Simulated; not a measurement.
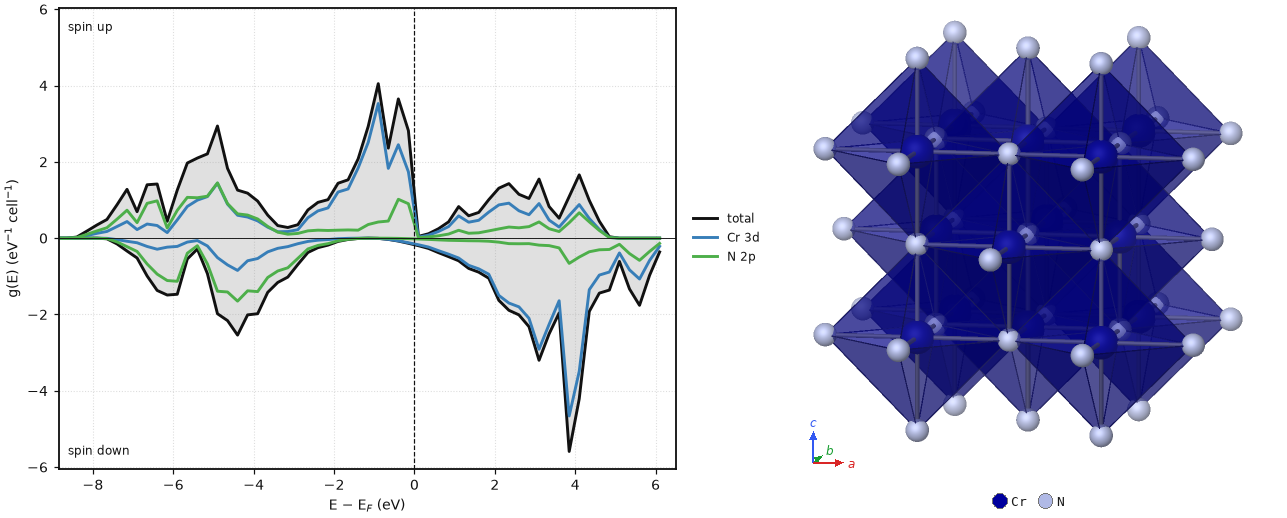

Density of states, beside the structure. Energies are counted from the Fermi level. The partial curves are projected on Löwdin-orthogonalised atomic shells. Spin-down states are drawn negative.

System: CrN, space group Fm-3m (No. 225), 4 atoms in the cell, a structure borrowed from another compound; a = 5.87 Å, b = 2.94 Å, c = 2.94 Å, α = 60.00°, β = 60.00°, γ = 60.00°.

Level of theory: DFT with r2SCAN, PAW plane waves, spin-polarised, 4×8×8 k mesh, 500 eV cutoff.

### Metal or insulator, and how many states lie at the Fermi level?

It is a metal. The density of states at the Fermi level isn't well fixed here: it changes fast, and within 0.3 eV it runs from 0.24 to 3.4 per eV and cell.

### What do the unequal spin channels mean for the moment?

The two spin channels differ: the cell has a net moment of 5.8 μB, with spin up in the majority.

### Where is the centre of the Cr 3d band?

Over the range shown, the centre of the Cr 3d weight lies 0.4 eV above the Fermi level, and about 45 % of the shell is filled. The centres of the two spins are 3.4 eV apart (the exchange splitting).

This magnetic state lies 103 meV an atom above the lowest one found. The structure was built from a prototype or by substitution, so it need not be a known phase. The cell is at 5 GPa in this functional.

The run behind this (4 atoms in its input) took 59 s on one thread (processor not recorded). The program was a development build.
